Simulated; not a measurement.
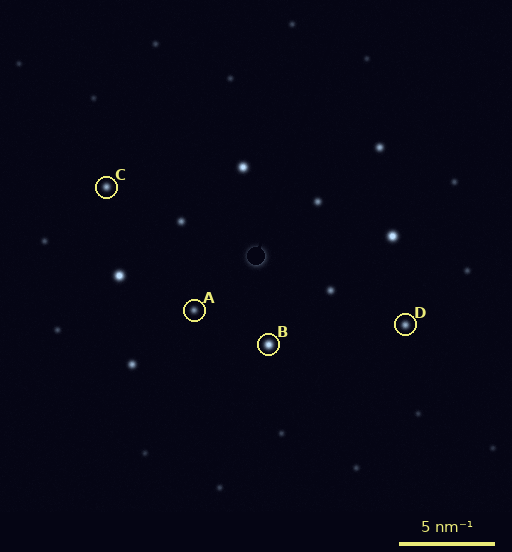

The pattern is a kinematic simulation for 120 kV electrons (no multiple scattering; isotropic B = 0.3 Å²). The zone axis points towards the electron source and the pattern is seen from the source side.

Crystal: Pt, space group P-6m2 (No. 187), a = 2.748 Å, c = 18.444 Å (hexagonal axes). Structure: coordinates from a relaxation with the program, DFT PBEsol, scalar-relativistic, plane waves, PAW; the starting structure was generated, so it need not be a known form of this composition.

Spot A is indexed -1 1 2 and spot B -1 0 4.

Give hkl for C, D.

C = 2A − 2B = 0 2 -4 (d = 1.152 Å). D = −2A + 2B = 0 -2 4 (d = 1.152 Å).

Give [uvw].

The cross product of A and B is parallel to [421]; every spot obeys hu + kv + lw = 0.

What are the spacings of A and B and the angle between them?

d(A) = 2.304 Å, d(B) = 2.115 Å, and the angle is 57.0°.

Run time: the PBEsol cell relaxation behind this (8 atoms in its input) took 8 min of wall time on one thread of Arm Neoverse V1, with a peak memory of 0.76 GiB. The host was shared with other jobs. The program was a development build.
